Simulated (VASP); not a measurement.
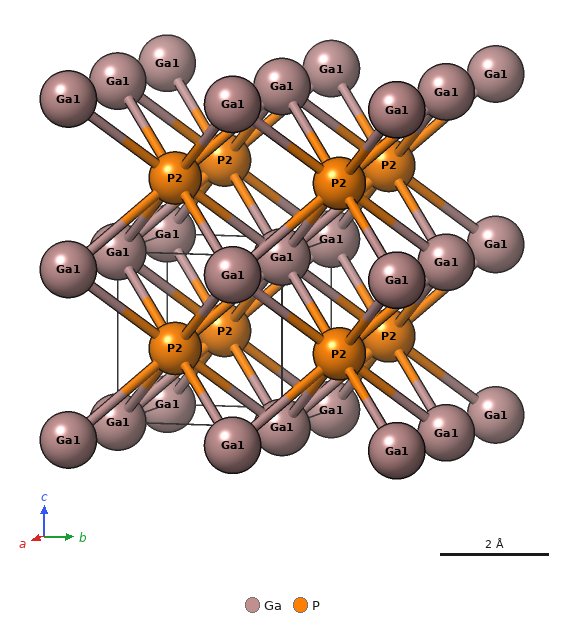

The structure as given in the input (ball-and-stick view of the cell of the calculation, repeated 2 × 2 × 2, seen slightly off an axis; atoms are numbered from 1 in the order of the input).

## Single-point calculation of GaP

GaP (Pm-3m, 2 atoms in the cell), computed with DFT, plane waves, PAW, settings varied from a PBEsol run (VASP 6.6.1).

The structure was built on a prototype by a generator. The run did not end well. The geometry comes from this level: r2SCAN.

**INCAR**
```
ENCUT = 520.000000
SIGMA = 0.020000
EDIFF = 1.00e-07
GGA = PS
PREC = Accurate
IBRION = -1
ISIF = 2
ISMEAR = -1
NBANDS = 16
NSW = 0
LASPH = .TRUE.
LCHARG = .FALSE.
LWAVE = .FALSE.
LREAL = .FALSE.
NELM = 4
```

**KPOINTS**
```
KPOINTS created by Atomic Simulation Environment
0
Gamma
8 8 8
0 0 0
```

**POSCAR**
```
Ga P
 1.0000000000000000
     3.1864348745051778    0.0000000000000000    0.0000000000000000
    -0.0000000000000000    3.1864348745051778    0.0000000000000000
     0.0000000000000000    0.0000000000000000    3.1864348745051778
 Ga  P
   1   1
Cartesian
  0.0000000000000000  0.0000000000000000  0.0000000000000000
  1.5932174372525889  1.5932174372525889  1.5932174372525889
```

Command:
```bash
mpirun -np 1 vasp_std
```

**OSZICAR**
```
N       E                     dE             d eps       ncg     rms          rms(c)
DAV:   1     0.673026644733E+02    0.67303E+02   -0.91335E+03  1224   0.175E+03
DAV:   2    -0.434085707565E+01   -0.71644E+02   -0.68208E+02  1256   0.283E+02
DAV:   3    -0.862652503609E+01   -0.42857E+01   -0.42654E+01  1440   0.555E+01
DAV:   4    -0.867708362989E+01   -0.50559E-01   -0.50545E-01  1344   0.617E+00
   1 F= -.86770836E+01 E0= -.86763857E+01  d E =-.139579E-02
```

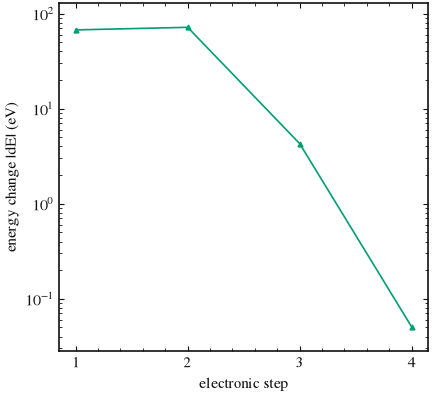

Convergence of the self-consistent field: energy change |dE| against the electronic step. It takes 4 electronic steps.

**Parts of OUTCAR**
```
k-points           NKPTS =     35   k-points in BZ     NKDIM =     35   number of bands    NBANDS=     16

   NELECT =      18.0000    total number of electrons

   dimension x,y,z NGX =    24 NGY =   24 NGZ =   24
   dimension x,y,z NGXF=    48 NGYF=   48 NGZF=   48

  energy-cutoff  :      520.00
  volume of cell :       32.35
      direct lattice vectors                 reciprocal lattice vectors
     3.186434875  0.000000000  0.000000000     0.313830359  0.000000000  0.000000000
     0.000000000  3.186434875  0.000000000     0.000000000  0.313830359  0.000000000
     0.000000000  0.000000000  3.186434875     0.000000000  0.000000000  0.313830359

 k-points in reciprocal lattice and weights: KPOINTS created by Atomic Simulation Env
   0.00000000  0.00000000  0.00000000       0.002
   0.12500000  0.00000000  0.00000000       0.012
   0.25000000  0.00000000  0.00000000       0.012
   0.37500000  0.00000000  0.00000000       0.012
   0.50000000  0.00000000  0.00000000       0.006
   0.12500000  0.12500000  0.00000000       0.023
   0.25000000  0.12500000  0.00000000       0.047
   0.37500000  0.12500000  0.00000000       0.047
   0.50000000  0.12500000  0.00000000       0.023
   0.25000000  0.25000000  0.00000000       0.023
   0.37500000  0.25000000  0.00000000       0.047
   0.50000000  0.25000000  0.00000000       0.023
   0.37500000  0.37500000  0.00000000       0.023
   0.50000000  0.37500000  0.00000000       0.023
   0.50000000  0.50000000  0.00000000       0.006
   0.12500000  0.12500000  0.12500000       0.016
   0.25000000  0.12500000  0.12500000       0.047
   0.37500000  0.12500000  0.12500000       0.047
   0.50000000  0.12500000  0.12500000       0.023
   0.25000000  0.25000000  0.12500000       0.047
   0.37500000  0.25000000  0.12500000       0.094
   0.50000000  0.25000000  0.12500000       0.047
   0.37500000  0.37500000  0.12500000       0.047
   0.50000000  0.37500000  0.12500000       0.047
   0.50000000  0.50000000  0.12500000       0.012
   0.25000000  0.25000000  0.25000000       0.016
   0.37500000  0.25000000  0.25000000       0.047
   0.50000000  0.25000000  0.25000000       0.023
   0.37500000  0.37500000  0.25000000       0.047
   0.50000000  0.37500000  0.25000000       0.047
   0.50000000  0.50000000  0.25000000       0.012
   0.37500000  0.37500000  0.37500000       0.016
   0.50000000  0.37500000  0.37500000       0.023
   0.50000000  0.50000000  0.37500000       0.012
   0.50000000  0.50000000  0.50000000       0.002

 E-fermi :   7.4510

 k-point     1 :       0.0000    0.0000    0.0000
  band No.  band energies     occupation
      1      -6.5436      2.00000
      2      -6.3798      2.00000
      3      -6.3798      2.00000
      4      -6.2113      2.00000
      5      -6.2113      2.00000
      6      -6.2112      2.00000
      7       6.5430      2.00000
      8       6.5431      2.00000
      9       6.5431      2.00000
     10       6.6561      2.00000
     11      11.6832      0.00000
     12      11.6832      0.00000
     13      18.4104      0.00000
     14      18.4185      0.00000
     15      18.4503      0.00000
     16      21.4218      0.00000

 k-point     2 :       0.1250    0.0000    0.0000
  band No.  band energies     occupation
      1      -6.3768      2.00000
      2      -6.3738      2.00000
      3      -6.3222      2.00000
      4      -6.2222      2.00000
      5      -6.2221      2.00000
      6      -6.2101      2.00000
      7       4.2760      2.00000
      8       6.7409      2.00000
      9       6.7411      2.00000
     10       7.9660      0.00000
     11      11.8653      0.00000
     12      13.0848      0.00000
     13      17.1721      0.00000
     14      17.1729      0.00000
     15      17.5830      0.00000
     16      21.5834      0.00000

 k-point     3 :       0.2500    0.0000    0.0000
  band No.  band energies     occupation
      1      -6.3695      2.00000
      2      -6.3252      2.00000
      3      -6.2481      2.00000
      4      -6.2480      2.00000
      5      -6.2073      2.00000
      6      -5.7156      2.00000
      7       1.8004      2.00000
      8       7.3013      1.99888
      9       7.3013      1.99887
     10       8.8401      0.00000
     11      12.3929      0.00000
     12      14.5169      0.00000
     13      15.0963      0.00000
     14      15.0974      0.00000
     15      17.5436      0.00000
     16      20.1524      0.00000

 k-point     4 :       0.3750    0.0000    0.0000
  band No.  band energies     occupation
      1      -6.3623      2.00000
      2      -6.2840      2.00000
      3      -6.2737      2.00000
      4      -6.2735      2.00000
      5      -6.2043      2.00000
      6      -4.7936      2.00000
      7      -0.3102      2.00000
      8       8.0742      0.00000
      9       8.0744      0.00000
     10       9.8879      0.00000
     11      12.9930      0.00000
     12      13.1570      0.00000
     13      13.2897      0.00000
     14      13.2898      0.00000
     15      18.0693      0.00000
     16      21.0369      0.00000

 k-point     5 :       0.5000    0.0000    0.0000
  band No.  band energies     occupation
      1      -6.3593      2.00000
      2      -6.2843      2.00000
      3      -6.2843      2.00000
      4      -6.2670      2.00000
      5      -6.2032      2.00000
      6      -4.1356      2.00000
      7      -1.3722      2.00000
      8       8.5365      0.00000
      9       8.5365      0.00000
     10      11.0461      0.00000
     11      11.5398      0.00000
     12      12.4707      0.00000
     13      12.4707      0.00000
     14      13.6478      0.00000
     15      17.1379      0.00000
     16      22.4105      0.00000

 [... the levels of 29 k-points are left out ...]

 k-point    35 :       0.5000    0.5000    0.5000
  band No.  band energies     occupation
      1      -6.3995      2.00000
      2      -6.3995      2.00000
      3      -6.3995      2.00000
      4      -6.1238      2.00000
      5      -6.1238      2.00000
      6      -0.5872      2.00000
      7       4.3948      2.00000
      8       4.3948      2.00000
      9       4.3948      2.00000
     10       6.3019      2.00000
     11       6.6573      2.00000
     12       6.6573      2.00000
     13       6.6573      2.00000
     14      26.4446      0.00000
     15      26.5596      0.00000
     16      28.0813      0.00000

  Total      -14.2143906    -14.2143906    -14.2143906      0.0000000     -0.0000000      0.0000000
  in kB     -703.9206231   -703.9206231   -703.9206231      0.0000000     -0.0000000      0.0000000
  external PRESSURE =    -703.9206231 kB  Pullay stress =       0.0000000 kB

 POSITION                                       TOTAL-FORCE (eV/Angst)
 -----------------------------------------------------------------------------------
      0.00000      0.00000      0.00000         0.000000      0.000000      0.000000
      1.59322      1.59322      1.59322         0.000000      0.000000      0.000000
 -----------------------------------------------------------------------------------
    total drift:                                0.000000      0.000000     -0.000000

  FREE ENERGIE OF THE ION-ELECTRON SYSTEM (eV)
  ---------------------------------------------------
  free  energy   TOTEN  =        -8.6770836299 eV

  energy  without entropy=       -8.6756878426  energy(sigma->0) =       -8.67638574
```

**Outcome**

```tsv
quantity	value
outcome	not converged
space group (tolerance 0.01 Å)	Pm-3m (221)
hardware	1 CPU thread, shared host
wall time	1.9 s
peak memory	0.14 GiB
```

Some settings of this run were drawn to be unusual or wrong (NELM = 4). The run did not converge. Its last values aren't those of a finished run.

Hardware used: one MPI rank of Intel Xeon 6975P-C. The machine was shared with other jobs.
